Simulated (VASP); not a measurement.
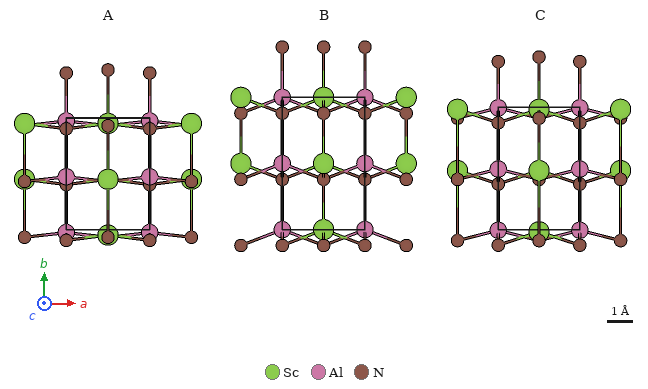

3 geometries from one relaxation of solid ScAlN$_{2}$ (a generated structure, set up in Pmc2_1), in shuffled order. Style: ball-and-stick. Shown: the cell of the calculation, along the c axis.

The run lets cell and atoms move.

All numbers below come from VASP, Kohn-Sham DFT of a periodic cell, PBEsol, VASP PAW PBE potentials, recommended. Set-up: plane-wave cutoff 600 eV; k-point mesh 8 × 6 × 6; occupations gaussian; smearing width 0.03 eV; no spin polarisation.

### Order the frames from highest to lowest energy.

B, C, A. They are steps 0, 8, 36, at +144 meV per atom, +5.5 meV per atom relative to the last. The largest moves relative to the cell, 0.25 Å, are those of N atoms. By element the largest moves are N 0.25 Å, Sc 0.23 Å, Al 0.13 Å. The volume changes by −10.9 %, with a 3.360 → 3.392 Å (+0.9 %), b 5.377 → 4.536 Å (−15.6 %), c 5.820 → 6.092 Å (+4.7 %). Some distances before and after: N–Sc 3.334 → 2.359 Å, Sc–Sc 3.315 → 3.109 Å, Al–N 2.045 → 1.871 Å, N–Sc 2.043 → 2.177 Å. New near contacts form, among them: N–Sc (3.33 → 2.36 Å). Among the angles between lasting bonds that change: Sc–N–Sc 108.4° → 91.4°, N–Sc–N 108.4° → 93.5°, Sc–N–Al 108.4° → 94.3°. The space group stays Pmc2_1 (No. 26). Over 36 geometry steps the energy falls by 144 meV per atom. The largest force component goes from 1.7 to 0.0061 eV/Å. Pressure: −7.83 GPa at the start and 0.00 GPa at the end. The volume changes by over a tenth within one run on a fixed set of plane waves, so the end point should be relaxed again from the new cell.

Time and hardware: the PBEsol cell relaxation behind this (8 atoms in its input) took 22 min (wall time) on 4 MPI ranks of Intel Xeon Platinum 8259CL (Skylake/Cascade Lake). The command was `mpirun -np 4 vasp_std > vasp.out`. The host was shared, so the time is rough.
